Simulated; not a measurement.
System: NaCl, space group P6_3/mmc, 4 atoms in the cell, relaxed with r2SCAN; a = 4.721 Å, c = 5.570 Å (hexagonal axes). Starting point: r2SCAN, built-in PAW set, no spin polarisation, no spin-orbit coupling, 6×6×2 k mesh, 500 eV cutoff, fixed occupations. Many-body step: G0W0 with empty bands 174, screening cutoff 80 eV and frequency treatment contour deformation.

In r2SCAN the smallest gap over these k points is 5.46 eV, with direct gaps of 5.46 eV at Γ, 7.81 eV at A and 7.96 eV at M.

What does G0W0 give?

Over the k points that were corrected, the smallest gap goes from 5.46 eV in r2SCAN (direct at Γ) to 7.85 eV in G0W0 (direct at Γ), a change of +2.39 eV (+44 %). Counted from the valence top, the lowest empty level moves by +2.39 eV at Γ, +2.51 eV at A and +2.51 eV at M; over the 14 points that were corrected the shifts run from +2.39 to +2.54 eV: a spread of 0.15 eV on a mean of 2.51 eV, so one scissor shift describes this level well. The top filled level also moves against the valence top, by −0.10 eV at A. The quasiparticle weight (renormalisation factor) lies between 0.82 and 0.88 for the top filled and first empty levels.

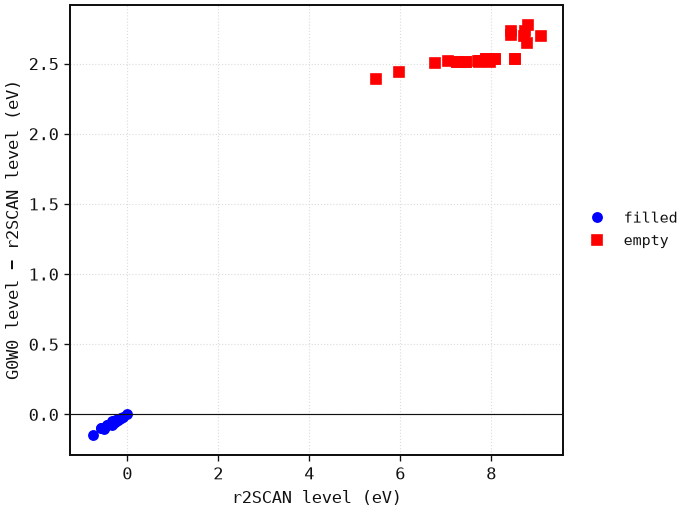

Change of each level from r2SCAN to G0W0 against its r2SCAN energy, both sets counted from their own valence top.

| k point | r2SCAN direct gap (eV) | G0W0 direct gap (eV) |
| --- | --- | --- |
| Γ | 5.46 | 7.85 |
| A | 7.81 | 10.43 |
| M | 7.96 | 10.51 |

The k mesh is coarse (spacing up to 0.56 Å⁻¹), so the values aren't converged. The PAW data sets were made with another functional. The usual form of NaCl is rocksalt. Bands, cutoffs and mesh are finite, so these values aren't at the basis limit.

The run behind this (4 atoms in its input) took 80 s of wall time on 2 threads of Arm Neoverse V2, with a peak memory of 0.7 GiB. Launch command: `dft run input.yaml --threads 2 --pin off --max-ram 3686MiB --backend cpu --events-out ev --progress --plain --runs-dir out`. The host was shared with other jobs. The program was a development build.
